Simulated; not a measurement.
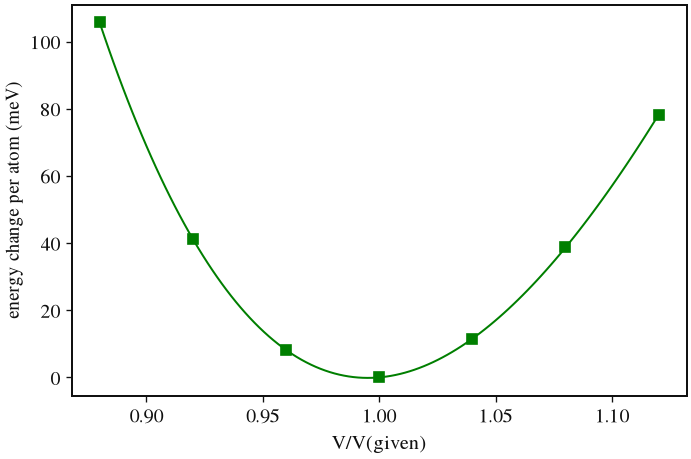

The picture above shows the energy change per atom against V/V(given).

Computed with an electronic-structure code: plane-wave DFT, scalar-relativistic PAW made under PBE with cores redone for the functional, no dispersion; the given relaxed cell is scaled uniformly, energy at zero smearing counts from the unscaled cell, pressure at the given Fermi-Dirac smearing is positive in compression. Level: BLYP, no spin polarisation.

**For which of these solids was it computed?**
A. Al, Pm-3m (No. 221), 21.7 Å³/atom
B. Co, Pm-3m (No. 221), 12.5 Å³/atom
C. K, P6_3/mmc (No. 194), 75.9 Å³/atom

B, Co: energy change per atom from 0 meV to 106 meV, V0 12.43 Å³/atom, B0 161 GPa. The others give: Al, energy change per atom from 0.00 meV to 48.47 meV, V0 21.61 Å³/atom, B0 40.8 GPa; K, energy change per atom from 0.00 meV to 13.16 meV, V0 75.92 Å³/atom, B0 3.13 GPa.

For Co, limits of the calculation: held non-magnetic: a magnetic state may lie lower.

Time and hardware: 21 timed runs behind this (BLYP equation of state) took 0.55 to 3.7 s of wall time each (median 0.73 s), on 2 threads of Arm Neoverse V1 (where recorded). Some hosts were shared, so the times are rough. The program was a development build.
